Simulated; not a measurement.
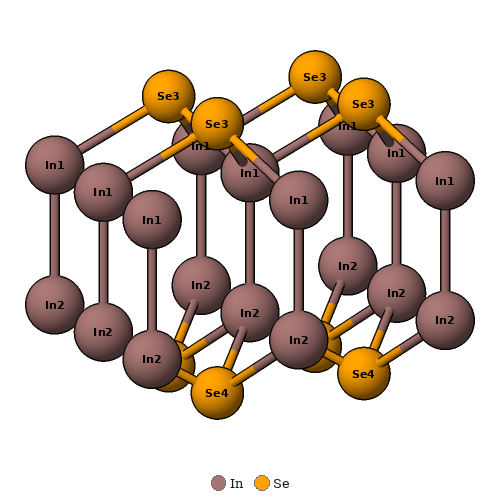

The system is a two-dimensional sheet of InSe of the M2X2 type (4 atoms in the cell); the picture shows the reference structure. The lattice constant and the thickness of a sheet are varied, nothing relaxed. Coordinates scanned: (1) lattice constant a of the sheet (both vectors scaled alike); (2) thickness: height of Se3 above Se4, all heights scaled alike. The scan uses a 7 × 7 grid. Points are written as (first, second). All energies are given in meV/atom relative to the lowest grid point. Method: DFT PBE+D3(BJ), scalar-relativistic, plane waves, PAW. Settings: cutoff 420 eV, k-mesh 9×9×1, gaussian smearing 0.02 eV, no spin polarisation.

Its coordinates:

```
CELL_PARAMETERS angstrom
4.02700 0.00000 0.00000
-2.01350 3.48748 0.00000
0.00000 0.00000 34.00000
ATOMIC_POSITIONS crystal
In 0.00000 0.00000 0.54111
In 0.00000 0.00000 0.45889
Se 0.33333 0.66667 0.57921
Se 0.33333 0.66667 0.42079
```

Range: lattice constant a of the sheet (both vectors scaled alike) from 3.705 to 4.349 Å; thickness: height of Se3 above Se4, all heights scaled alike from 4.826 to 5.946 Å.

Question: Predict the map.

Answer: The lowest grid point is at (4.027 Å, 5.386 Å). No other kind of well shows on this grid. The highest grid point, (3.705 Å, 4.826 Å), lies 426 meV/atom above the lowest. Round the minimum the valley is somewhat tilted: raising the first coordinate shifts the best value of the second coordinate downwards (coupling k₁₂/√(k₁₁k₂₂) about 0.3).

| second ↓, first → | 3.705 | 3.812 | 3.920 | 4.027 | 4.134 | 4.242 | 4.349 |
| --- | --- | --- | --- | --- | --- | --- | --- |
| 5.946 | 164 | 93 | 64 | 69 | 101 | 154 | 222 |
| 5.759 | 154 | 72 | 34 | 33 | 60 | 110 | 176 |
| 5.573 | 160 | 65 | 18 | 9 | 31 | 76 | 140 |
| 5.386 | 185 | 76 | 17 | 0 | 15 | 56 | 116 |
| 5.199 | 234 | 109 | 37 | 10 | 18 | 53 | 109 |
| 5.013 | 312 | 169 | 83 | 45 | 44 | 72 | 123 |
| 4.826 | 426 | 264 | 162 | 111 | 100 | 120 | 166 |

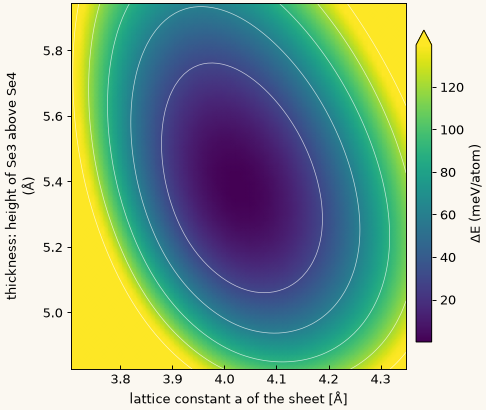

In the figure: a smooth colour map with a few white contour lines, one colour for all values above the top of the scale. Between grid points the surface is interpolated.

Each point was launched as `dft run input.yaml --threads 2 --pin off --max-ram 6144MiB --backend cpu --events-out ev --progress --plain --runs-dir out`. The whole map (49 points run) took 18 min on 2 threads of Arm Neoverse N1, with other jobs on the host.

PAW datasets: the set soft_1.
